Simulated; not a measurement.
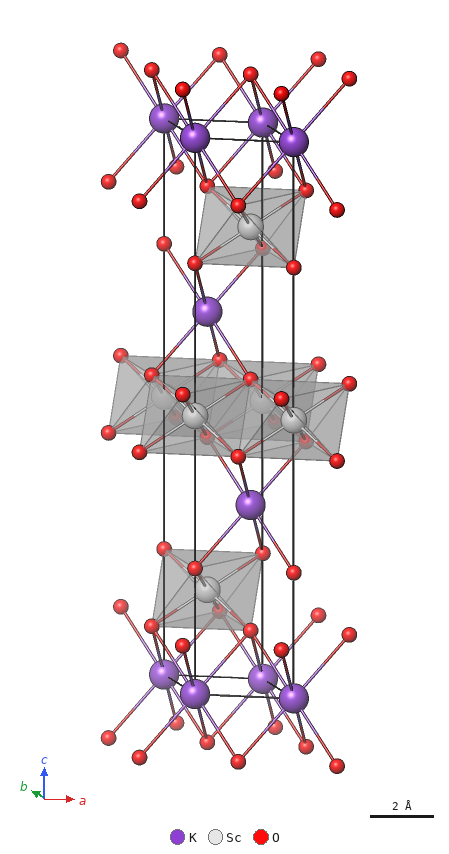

An orthographic polyhedral view of the structure, slightly off an axis. The edges of the conventional unit cell are marked. Some atoms of the next cells are drawn as well.

KScO2, space group R-3m (No. 166), a = 3.245 Å, b = 3.245 Å, c = 18.241 Å, α = 90.00°, β = 90.00°, γ = 120.00°. The initial geometry was a structure type filled with these elements by a generator (whether the compound takes this form wasn't checked). The cell was then strained or its atoms displaced on purpose. It was the input of a calculation with the program.

This one geometry was computed with an electronic-structure code (DFT, plane waves, PAW) at three levels of theory: PBE, HSE06 and r2SCAN. It was relaxed with r2SCAN and then strained.

> Which level gives the highest pressure at this volume, and what does that say about its equilibrium volume?

Highest: PBE (1.0 GPa), which points to the largest equilibrium volume. Lowest, with the smallest volume: HSE06 (-1.9 GPa) and r2SCAN (-1.8 GPa). Levels within 0.5 GPa of each other can't be told apart.

> How does the band gap change with the level of theory?

PBE: a gap of 3.68 eV, indirect; r2SCAN: a gap of 4.18 eV, indirect; HSE06: a gap of 5.36 eV, indirect.

> Collect the results in a table.

| level | cutoff (eV) | k-mesh of the run's cell | gap (eV) | pressure (GPa) |
| --- | --- | --- | --- | --- |
| PBE | 420 | 10×10×10 | 3.68 | 1.0 |
| HSE06 | 420 | 6×6×6 | 5.36 | -1.9 |
| r2SCAN | 500 | 10×10×10 | 4.18 | -1.8 |

Gaps are taken on the k-mesh, the band path or extra points of each run.

Wall times with 4 atoms in the input: PBE single point, 2.4 s; r2SCAN single point, 5.5 s; HSE06 single point, 1.7 min. They ran on 2 threads (processor not recorded). This isn't a like-for-like benchmark. The program was a development build.
